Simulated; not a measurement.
System: ZrSe₂, space group P-3m1 (No. 164) (cell built by us, not taken from a database).

Starting cell:
```cif
data_structure
_symmetry_space_group_name_H-M 'P 1'
_symmetry_Int_Tables_number 1
_cell_length_a 3.7972
_cell_length_b 3.7972
_cell_length_c 6.7928
_cell_angle_alpha 90.000
_cell_angle_beta 90.000
_cell_angle_gamma 120.000
_cell_volume 84.82
loop_
_atom_site_label
_atom_site_type_symbol
_atom_site_fract_x
_atom_site_fract_y
_atom_site_fract_z
_atom_site_occupancy
Zr1 Zr 0.00000 0.00000 0.00000 1
Se1 Se 0.33333 0.66667 0.23319 1
Se2 Se 0.66667 0.33333 0.76681 1
```

Input of one of the runs behind the figure:
```
crystal:
  lattice:
    - [3.822336551, 0.0, 0.0]
    - [-1.9111682755, 3.310240555, 0.0]
    - [0.0, 0.0, 6.8377456185]
  atoms:
    - { symbol: Zr, position: [0.0, 0.0, 0.0] }
    - { symbol: Se, position: [0.3333333333, 0.6666666667, 0.2331909593] }
    - { symbol: Se, position: [0.6666666667, 0.3333333333, 0.7668090407] }
kpoints:
  mp_grid: { grid: [11, 11, 6] }
scf:
  occupations: { method: fermi_dirac, width: 0.08 }
hamiltonian:
  xc: pbe
  pseudopotentials: { kind: all_electron, lapw: { basis_error: 0.001 } }
output:
  forces: true
  stress: true
  eigenvalues: true
```

Run as:
```bash
dft run input.yaml --threads 1 --pin off --max-ram 4096MiB --backend cpu --events-out ev --progress --plain --runs-dir out
```

Method: periodic Kohn-Sham DFT of a crystal at fixed atoms, scaled to the stated factor times the given cell; pressure positive in compression, energy less spherical unpolarised free atoms. Level: PBE.

| setting | value |
| --- | --- |
| method | all-electron LAPW |
| relativity | scalar |
| k mesh | 11×11×6 |
| occupations | Fermi–Dirac |
| smearing width | 0.08 eV |
| basis error target | 1 (meV/atom) |
| nucleus | Gaussian |

V(given) is 28.27 Å³/atom.

Describe the result: the energy less free atoms and pressure against V/V(given). The V/V(given) takes the values 0.941, 0.980, 1.020, 1.060.

The energy less free atoms is −6.0983 eV/atom at V/V(given) 0.941 and −6.1031 eV/atom at 1.060; the lowest computed point is at V/V(given) 1.020 (−6.1206 eV/atom). The pressure falls from 4.894 GPa at V/V(given) 0.941 to −3.581 GPa at 1.060, and changes sign near 1.001.

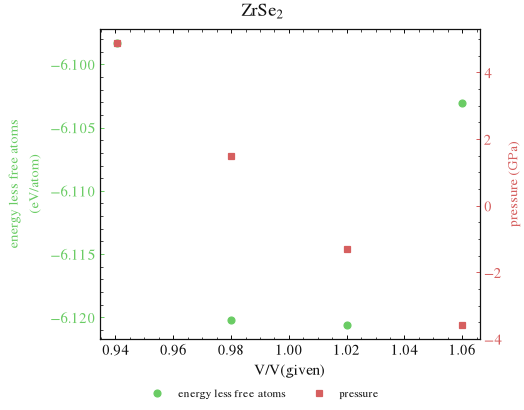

Note: small gap, it may come from the mesh; the atomic fractions, and in a volume scan the shape, are frozen while scaling, which makes layered, chain and framework solids too stiff.

Cost: 4 timed runs behind this (inputs of 3 atoms) needed 2.1 to 2.3 min of wall time each, on one thread of Intel Xeon at 2.5 GHz (Skylake/Cascade Lake). The hosts were shared, and the program was a development build.
